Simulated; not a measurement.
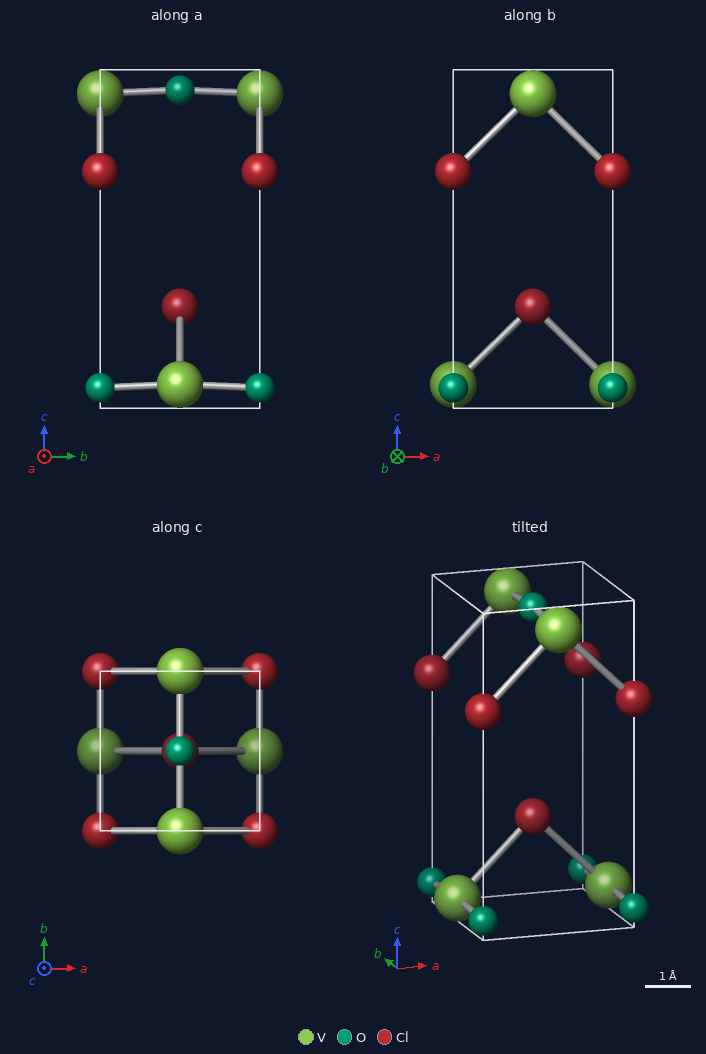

A ball-and-stick rendering, viewed along the a axis, along the b axis, along the c axis and slightly off an axis. The frame is the conventional unit cell; atoms at its boundary are shown with their periodic copies.

Lattice parameters: a = 3.565 Å, b = 3.574 Å, c = 7.573 Å, α = 90.00°, β = 90.00°, γ = 90.00°.

Write down what is shown as a table of Wyckoff sites, with free fractional coordinates to two decimals.

Space group Pmmn:1 (No. 59).
```
atom  site     x     y     z
   V    2b  0.00  0.50  0.07
   O    2a  0.50  0.50  0.94
  Cl    2a  0.50  0.50  0.30
```

Note that this is a generated cell, made by putting these elements into a known structure type (the compound may or may not exist in this form), and that it hasn't been relaxed. A calculation with the program used it as input.

At this level of theory the cell isn't at rest (compressed, at 27 GPa and force components up to 4.9 eV/Å), so its distances can differ from those at equilibrium, the more so the softer the solid.

The run behind this (6 atoms in its input) needed 2.9 min of wall time on 2 threads (processor not recorded). The program was a development build.
